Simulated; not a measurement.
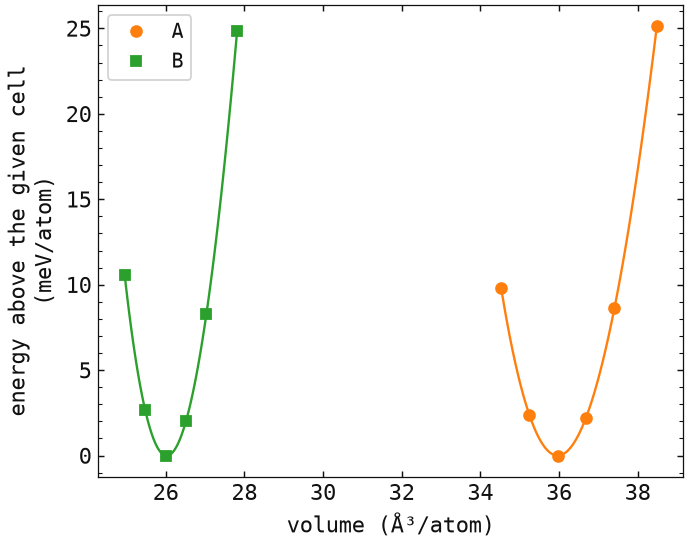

The figure compares two calculations of the energy against volume, each curve from its own zero. The first is for LaS, space group P-6m2 (No. 187) (cell built by us, not taken from a database).

The cell holds 2 atoms.

Method: plane-wave density functional theory, PAW datasets, Gaussian smearing 0.05 eV: equation of state, the given cell scaled in volume with shape and atoms relaxed at each volume; third-order Birch-Murnaghan fit. Level: r2SCAN, no spin polarisation.

- PAW set: soft_2
- wave cutoff: 500 eV
- k mesh: 10×10×10

In the second, S is replaced by Sb on all its sites, which gives LaSb in the same structure. The second calculation uses k mesh 10×10×8.

Q: Which of A and B is the second calculation, and what did the change do?

A: A. The equilibrium volume rises from 26.02 to 35.96 Å³/atom (+38 %) and the bulk modulus falls from 72.2 to 51.1 GPa (−29 %).

V0 and the bulk modulus come from third-order Birch–Murnaghan fits.

Wall time of the runs with 2 atoms in the input, where recorded: r2SCAN fixed-volume relaxation (10 runs), 30 to 38 s each; r2SCAN single point (2 runs), 35 to 39 s each. They ran on 2 threads of Arm Neoverse V2. Each time covers all that its run computed. The hosts were shared, and the program was a development build.
